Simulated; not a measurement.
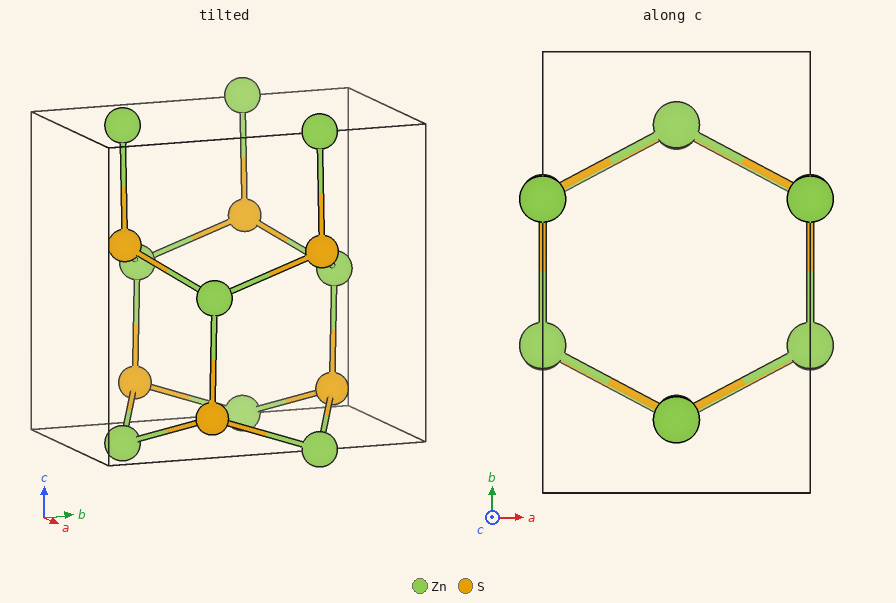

This ball-and-stick model is shown slightly off an axis and along the c axis. The wireframe shows the conventional unit cell.

ZnS, space group Cmc2_1 (No. 36), a = 3.996 Å, b = 6.591 Å, c = 6.244 Å, α = 90.00°, β = 90.00°, γ = 90.00°. Provenance: a structure type filled with these elements by a generator (whether the compound takes this form wasn't checked). The cell was then strained or its atoms displaced on purpose. A calculation with the program used it as input.

This one geometry was computed with an electronic-structure code (DFT, plane waves, PAW) at three levels of theory: r2SCAN, HSE06 and PBE. It was relaxed with r2SCAN and then strained.

**Which level gives the highest pressure at this volume, and what does that say about its equilibrium volume?**

Highest: PBE (-1.2 GPa), which points to the largest equilibrium volume. Lowest, with the smallest volume: r2SCAN (-3.4 GPa). Levels within 0.5 GPa of each other can't be told apart.

**How does the band gap change with the level of theory?**

PBE: a gap of 1.95 eV, direct; r2SCAN: a gap of 2.51 eV, direct; HSE06: a gap of 3.16 eV, direct.

**Collect the results in a table.**

| level | cutoff (eV) | k-mesh of the run's cell | gap (eV) | pressure (GPa) |
| --- | --- | --- | --- | --- |
| r2SCAN | 500 | 12×12×4 | 2.51 | -3.4 |
| HSE06 | 420 | 6×6×4 | 3.16 | -2.0 |
| PBE | 420 | 12×12×4 | 1.95 | -1.2 |

Gaps are taken on the k-mesh, the band path or extra points of each run.

Wall-clock times with 4 atoms in the input: PBE single point, 8.2 s; r2SCAN single point, 17 s; HSE06 single point, 2.9 min. They ran on 4 threads of Intel Xeon at 2.7 GHz. Launch command: `dft run input.yaml --threads 4 --pin off --max-ram 4608MiB --backend cpu --events-out ev --progress --plain --runs-dir out`. The times give a sense of scale, and aren't a controlled comparison. The hosts were shared with other jobs. The program was a development build.
